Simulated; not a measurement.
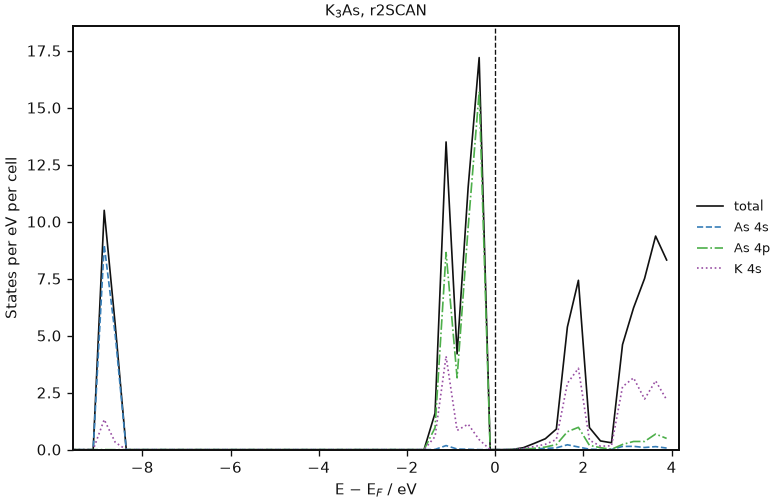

Density of states of K3As, space group P6_3/mmc (No. 194), 8 atoms in the cell, a structure borrowed from another compound. Computed with an electronic-structure code: DFT with r2SCAN, PAW plane waves, no spin polarisation, 7×7×4 k mesh, 500 eV cutoff, Fermi-Dirac smearing of 0.1 eV. Energies are counted from the Fermi level, put mid-gap where there is a gap. The partial curves are projected on Löwdin-orthogonalised atomic shells; they sum to less than the total at higher energies, where shells without a projector contribute.

There is a gap; over the k points computed it is 0.60 eV. By projected weight, the top eV of the valence band is As 4p (85 %) and K 4s (15 %). The upper group of valence states starts about 1.1 eV under the valence-band top (which lies at −0.3 eV on this axis), with a gap beneath it; it holds about 12 electrons a cell. The tallest peak in the window is at −0.4 eV; by projected weight it is As 4p almost alone.

The structure was built from a prototype or by substitution, so it need not be a known phase.

Run time: the run behind this (8 atoms in its input) took 2 min of wall time on one thread (processor not recorded). The program was a development build.
